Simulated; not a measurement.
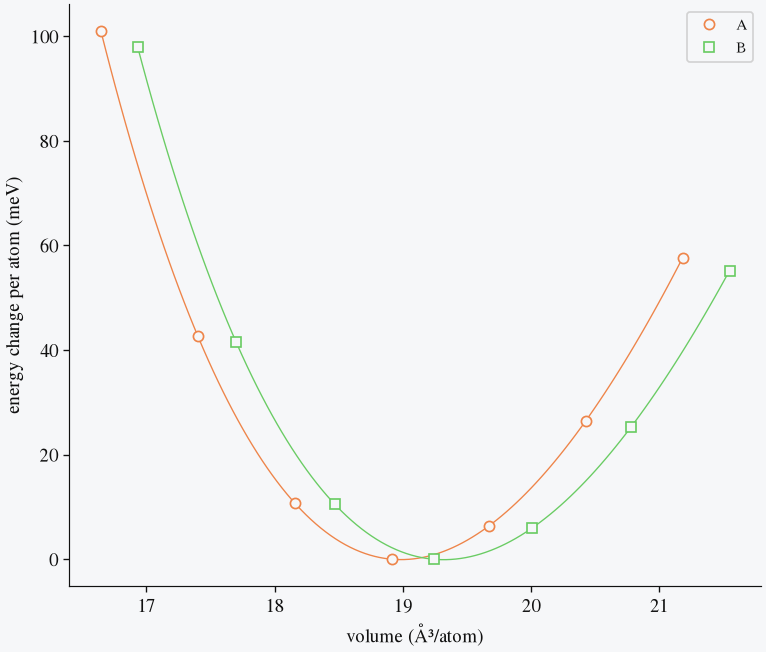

The figure compares two calculations of the energy against volume, each curve from its own zero. The first is for Se, space group Im-3m (No. 229).

The cell holds 1 atom.

Calculation: plane-wave DFT, scalar-relativistic PAW made under PBE with cores redone for the functional, no dispersion; the given relaxed cell is scaled uniformly, energy at zero smearing counts from the unscaled cell, pressure at the given Fermi-Dirac smearing is positive in compression. Level: PBEsol, no spin polarisation.

wave cutoff 420 eV; smearing width 0.1 eV; k mesh 15×15×15.

In the second, the level changes from PBEsol to LDA, each curve being scaled from that level's own relaxed cell.

### Which of A and B is the second calculation, and what did the change do?

A. The equilibrium volume falls from 19.32 to 18.99 Å³/atom (−1.7 %) and the bulk modulus rises from 83.9 to 88.6 GPa (+5.6 %).

V0 and the bulk modulus come from third-order Birch–Murnaghan fits.

Time and hardware: 14 timed runs behind this needed 0.46 to 0.92 s of wall time each (median 0.68 s), on 2 threads (processor not recorded). The program was a development build.
